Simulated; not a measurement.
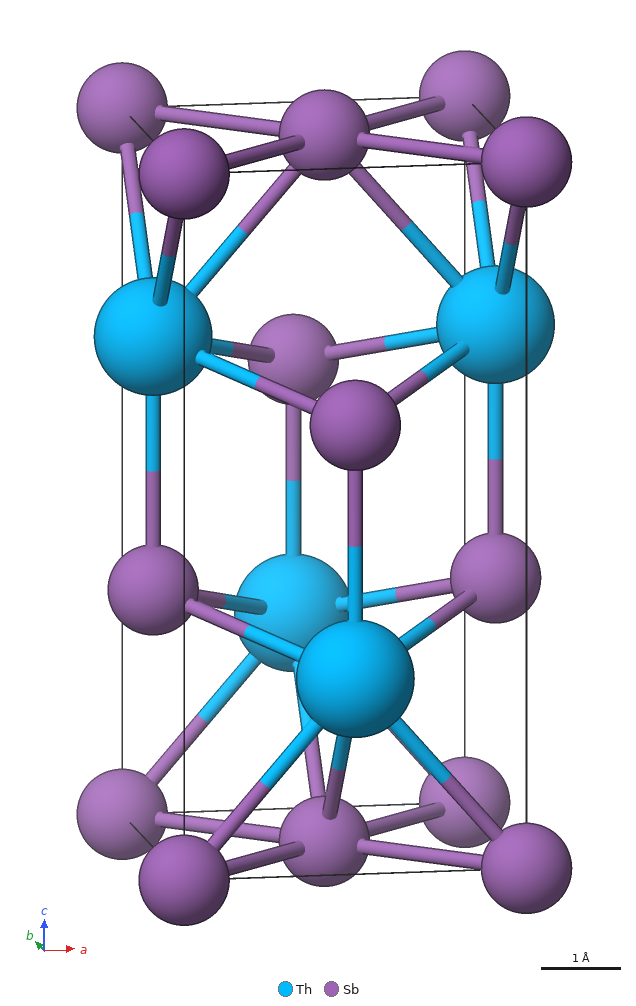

Shown here is a ball-and-stick view of the crystal, taken slightly off an axis. The lines enclose the conventional unit cell; boundary atoms appear with their images.

ThSb2, space group P4/nmm (No. 129), a = 4.423 Å, b = 4.423 Å, c = 9.150 Å, α = 90.00°, β = 90.00°, γ = 90.00°. The cell started as a structure type known for this compound. Earlier steps of the study may have refined or changed the cell and positions. It went into a calculation with the program.

This one geometry was computed with an electronic-structure code (DFT, plane waves, PAW) at six levels of theory: HSE06, PBE, r2SCAN, LDA, PBEsol and PBE with spin-orbit coupling.

Q: Which level gives the highest pressure at this volume, and what does that say about its equilibrium volume?

A: Highest: PBE (0.0 GPa), r2SCAN (0.0 GPa) and PBE with spin-orbit coupling (-0.1 GPa), which points to the largest equilibrium volume. Lowest, with the smallest volume: LDA (-4.5 GPa). Levels within 0.5 GPa of each other can't be told apart.

Q: How does the band gap change with the level of theory?

A: All levels give a metal.

Q: Collect the results in a table.

A:
| level | cutoff (eV) | k-mesh of the run's cell | gap (eV) | pressure (GPa) |
| --- | --- | --- | --- | --- |
| HSE06 | 420 | 6×6×4 | metal | -1.3 |
| PBE | 420 | 6×6×4 | metal | 0.0 |
| r2SCAN | 500 | 6×6×4 | metal | 0.0 |
| LDA | 420 | 6×6×4 | metal | -4.5 |
| PBEsol | 420 | 6×6×4 | metal | -3.1 |
| PBE with spin-orbit coupling | 420 | 6×6×4 | metal | -0.1 |

Gaps are taken on the k-mesh or band path of each run.

Wall times with 6 atoms in the input: LDA single point, 6.5 s; PBEsol single point, 6.6 s; r2SCAN single point, 15 s; PBE single point, 34 s; PBE single point with spin-orbit coupling, 65 s; HSE06 single point, 3.7 min. They ran on 4 threads of Arm Neoverse V1 (where recorded). This isn't a like-for-like benchmark. Some hosts were shared with other jobs. The program was a development build.
